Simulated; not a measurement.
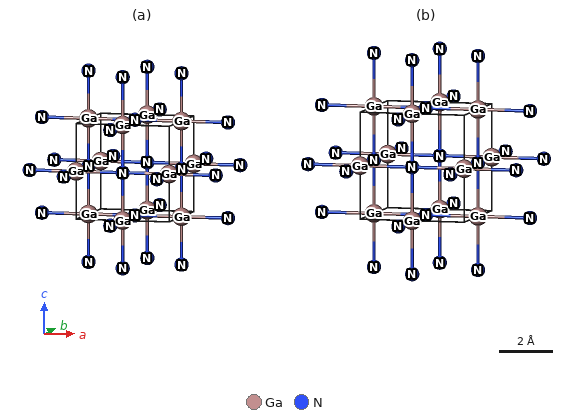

The structure of a crystal of GaN (a generated structure, set up in Pm-3m) (coarse preliminary run) before (left) and after (right) a relaxation, at one scale.

A ball-and-stick model of the cell of the calculation, seen slightly off an axis.

Theory: DFT PBE, scalar-relativistic, plane waves, PAW. Set-up: plane-wave cutoff 420 eV; k-point mesh 6 × 6 × 6; occupations gaussian; smearing width 0.1 eV; no spin polarisation; cell and atoms relaxed; force threshold 0.04 eV/Å; at most 70 steps.

**Summarise the run.**

After 6 accepted moves (8 points after the start) the energy has fallen by 784 meV per atom. All forces vanish by symmetry, so only the cell relaxes. Pressure: 102.30 GPa at the start and 0.08 GPa at the end. At 2 points the geometry stayed and the basis and grid were re-selected for the new cell (energy shift of 44.4 meV per atom at most each time). No atom moves by more than 0.005 Å relative to the cell. The volume changes by +40.1 %, with a = b = c 3.688 → 4.126 Å (+11.9 %). Among the contacts that change: Ga–N 1.844 → 2.063 Å. The space group stays Pm-3m (No. 221).

The PBE cell relaxation behind this (6 atoms in its input) took 29 s of wall time on one thread of Arm Neoverse V1, with a peak memory of 0.34 GiB. Command: `dft run input.yaml --threads 1 --pin off --max-ram 2048MiB --backend cpu --events-out ev --progress --plain --runs-dir out`. The host was shared with other jobs. The program was a development build.
